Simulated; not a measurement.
```
CELL_PARAMETERS angstrom
3.89540 0.00000 0.00000
-1.94770 3.37351 0.00000
0.00000 0.00000 7.05326
ATOMIC_POSITIONS crystal
Li 0.33333 0.66667 0.09234
Li 0.66667 0.33333 0.59234
Li 0.66667 0.33333 0.90766
Li 0.33333 0.66667 0.40766
S 0.33333 0.66667 0.75000
S 0.66667 0.33333 0.25000
```

Space group P6₃/mmc; a cell that goes back to a database of computed crystals (as listed there, or changed since), not necessarily the ambient phase; started from the Te2Mo-164 prototype, which need not be the ambient phase.

The calculation used an electronic-structure code, DFT, r2SCAN+rVV10, plane waves, PAW.

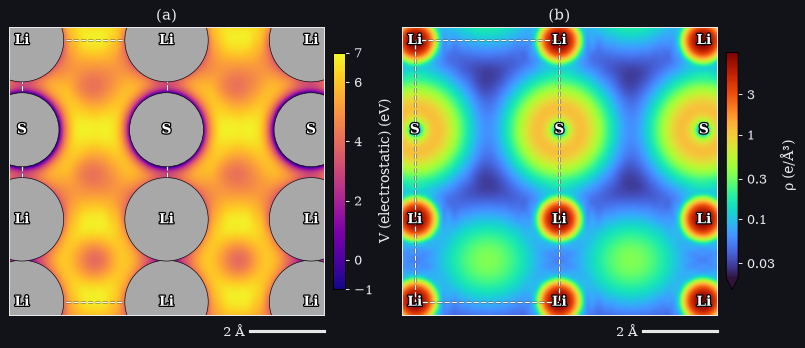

Li$_{2}$S. (a) electrostatic potential energy of an electron; (b) valence electron density on the (010) plane of the conventional cell. Grey discs cover the atomic cores in the potential map.

The density is the valence pseudo-density of a PAW calculation; it isn't the true density close to the nuclei.

Q: Describe what can be read from this map.

A: Atoms in the plane: Li and S. Li–S (2.41 Å): the density is about 0.33 e/Å³ at the midpoint. Between the atoms the lowest density in this plane is 0.03 e/Å³. Outside the cores the potential energy rises away from the atoms and is highest about 1.6 Å from the nearest atoms; its zero is arbitrary.

Q: Does the calculation give a band gap?

A: It is gapped, with a Kohn–Sham gap of 3.5 eV at the computed k-points, an upper bound to the gap of this method.

Cost: the r2SCAN+rVV10 single point behind this (6 atoms in its input) needed 29 s on 2 threads of Intel Xeon at 2.5 GHz (Skylake/Cascade Lake), with a peak memory of 0.7 GiB. Launch command: `dft run input.yaml --threads 2 --pin off --max-ram 2211MiB --backend cpu --events-out ev --progress --plain --runs-dir out`. The host was shared, so the time is rough. The program was a development build.
